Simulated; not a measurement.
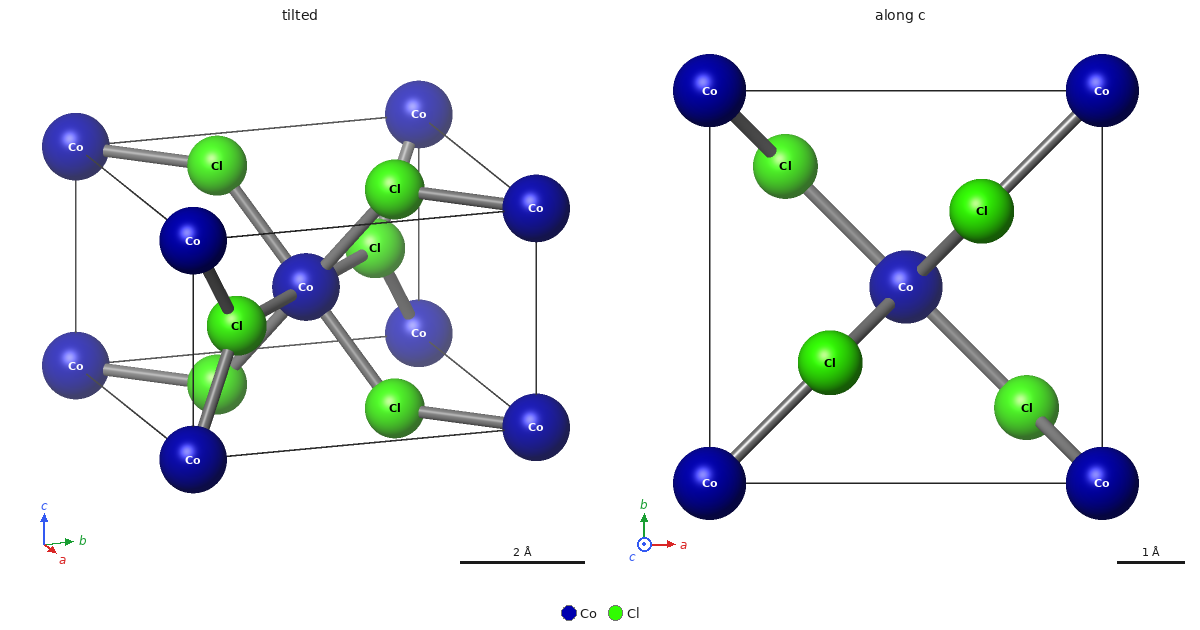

This ball-and-stick model is shown slightly off an axis and along the c axis. The edges of the conventional unit cell are marked.

CoCl₂, space group P4_2/mnm (No. 136), a = 5.87 Å, b = 5.87 Å, c = 3.69 Å, α = 90.00°, β = 90.00°, γ = 90.00°.

Electronic-structure method: unnamed code, DFT, PAW plane waves, PBE+U. Parameters: plane waves up to 420 eV, k-points on a 4×4×6 grid, Gaussian smearing of 0.067 eV, U_eff = 3.84 eV on Co d, collinear spins. The state is antiferromagnetic, in a cell of 6 atoms.

Question: Classify it as metallic or gapped, with the value.

Answer: A semiconductor at this level, with a gap of 2.60 eV on the k-mesh (the true edges may lie between mesh points, so the gap can be somewhat smaller).

Provenance: a generated cell, made by putting these elements into a known structure type (the compound may or may not exist in this form). Atoms and cell were optimised with DFT, PAW plane waves, PBE+U.

The run behind this (6 atoms in its input) needed 1.9 min (wall time) on 2 threads of Arm Neoverse V1. The command was `dft run input.yaml --threads 2 --pin off --max-ram 4096MiB --backend cpu --events-out ev --progress --plain --runs-dir out`. The host was shared with other jobs. The program was a development build.
